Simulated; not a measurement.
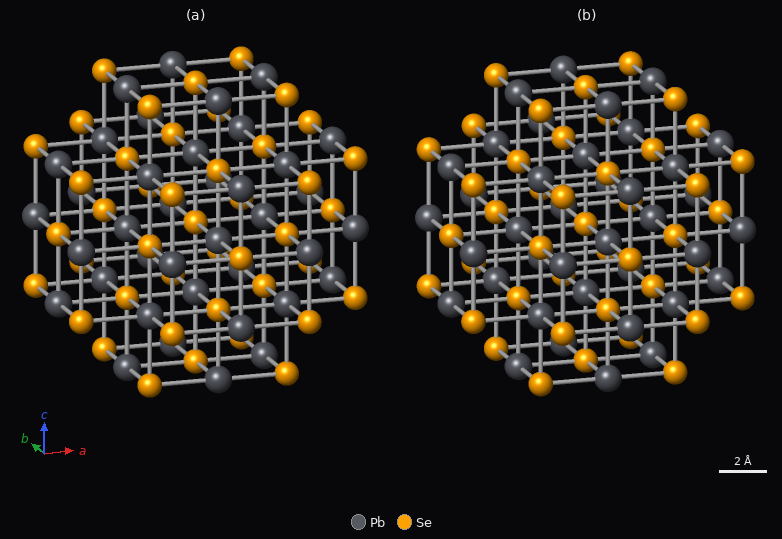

The structure of a crystal of PbSe (built on the rocksalt type) before (left) and after (right) a relaxation, at one scale.

The picture is a ball-and-stick view of the conventional cell (4 times the calculation's cell), seen slightly off an axis. Lengths and directions refer to the drawn axes.

These are results of an electronic-structure code, DFT, PBEsol, plane waves, PAW, not measurements.

The input:
```yaml
crystal:
  lattice:
    - [0.0, 3.1086758755, 3.1086758755]
    - [3.1086758755, 0.0, 3.1086758755]
    - [3.1086758755, 3.1086758755, 0.0]
  atoms:
    - { symbol: Pb, position: [0.0, 0.0, 0.0] }
    - { symbol: Se, position: [0.5, 0.5, 0.5] }
kpoints:
  mp_grid: { grid: [6, 6, 6] }
hamiltonian:
  xc: pbesol
scf:
  occupations: { method: fermi_dirac, width: 0.02 }
relax:
  f_tol: 0.005
  cell: {}
output:
  write_density: true
  write_potential: true
  elf: true
  volumetric_format: npy
```

Launched with:
```bash
dft run input.yaml --threads 4 --pin off --max-ram 7372MiB --backend cpu --events-out ev --progress --plain --runs-dir out
```

Describe what moved and what it gained.

Answer. The atoms keep their places relative to the cell (all moves are under 0.005 Å). The volume changes by −5.5 %, with a = b = c 6.217 → 6.101 Å (−1.9 %). Some distances before and after: Pb1–Se2 3.109 → 3.050 Å. The space group stays Fm-3m (No. 225). Over 3 accepted moves (4 points after the start) the energy falls by 14.7 meV per atom. All forces vanish by symmetry, so only the cell relaxes. Pressure: −2.69 GPa at the start and 0.00 GPa at the end. The SCF was repeated once at an unchanged geometry on a basis and grid sized afresh for the cell, which shifted the energy by 0.2 meV per atom at most. The run took 2.1 s on 4 threads of Arm Neoverse V1, on a shared host, peak memory 0.36 GiB.
